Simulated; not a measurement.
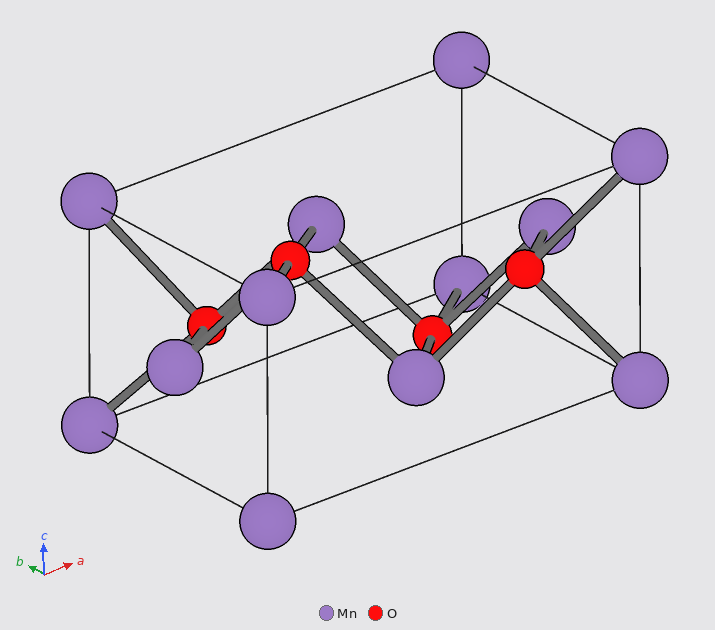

Structure drawing (ball-and-stick), viewed slightly off an axis. The lines enclose the unit cell; boundary atoms appear with their images.

Lattice: a = 5.400 Å, b = 5.365 Å, c = 3.092 Å, α = 89.68°, β = 73.44°, γ = 99.40°.

Bonds are drawn for Mn–O up to 2.65 Å (cut-off distances).

### Read off the composition.

MnO. The cell holds 4 Mn, 4 O, counting shared atoms by their share.

### Is the bonded network molecular, chain-like, layered or three-dimensional?

The bonds build a three-dimensional framework.

### Name the symmetric structure of which this is a distorted version.

It is a distorted form of a face-centred cubic structure, space group Fm-3m (No. 225) within 0.45 Å: rock salt (NaCl type).

The geometry is that of a known structure type with the cell strained and the atoms shaken on purpose, without relaxation. It went into a calculation with the program.

At this level of theory the cell isn't at rest (compressed, at 8 GPa and force components up to 0.9 eV/Å), so its distances can differ from those at equilibrium, the more so the softer the solid.

Run time: the run behind this (8 atoms in its input) took 3.1 min of wall time on one thread (processor not recorded). The program was a development build.
